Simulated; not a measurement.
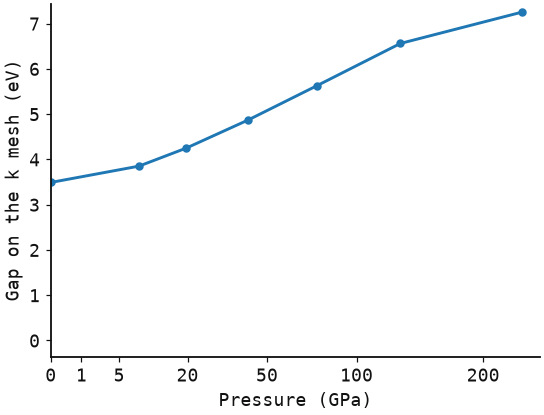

Smallest gap on the k mesh (the pressure axis goes as the square root).

System: zincblende MgO, space group F-43m, 2 atoms in the primitive cell; at the first point, cubic a = 4.575 Å, relaxed at zero pressure beforehand. The cell is squeezed uniformly and kept in this structure, whether or not it stays the stable one. Method: PBEsol, all-electron LAPW, no spin polarisation, no spin-orbit coupling, 16×16×16 k mesh.

### How does the gap change along the series?

The gap grows from 3.49 eV at 0 GPa to 7.25 eV at 237 GPa.

```
pressure  gap (eV)  V/V0
   0 GPa      3.49  1.00
   8 GPa      3.85  0.94
  20 GPa      4.25  0.88
  42 GPa      4.87  0.80
  76 GPa      5.63  0.72
 131 GPa      6.56  0.64
 237 GPa      7.25  0.55
```

LDA, GGA and most meta-GGA functionals understate gaps. The usual form of MgO is rocksalt.

Run times: 7 timed runs behind this (inputs of 2 atoms) took 33 to 37 s of wall time each (median 35 s), on one thread of Arm Neoverse V1. The hosts were shared, so the times are rough. The program was a development build.
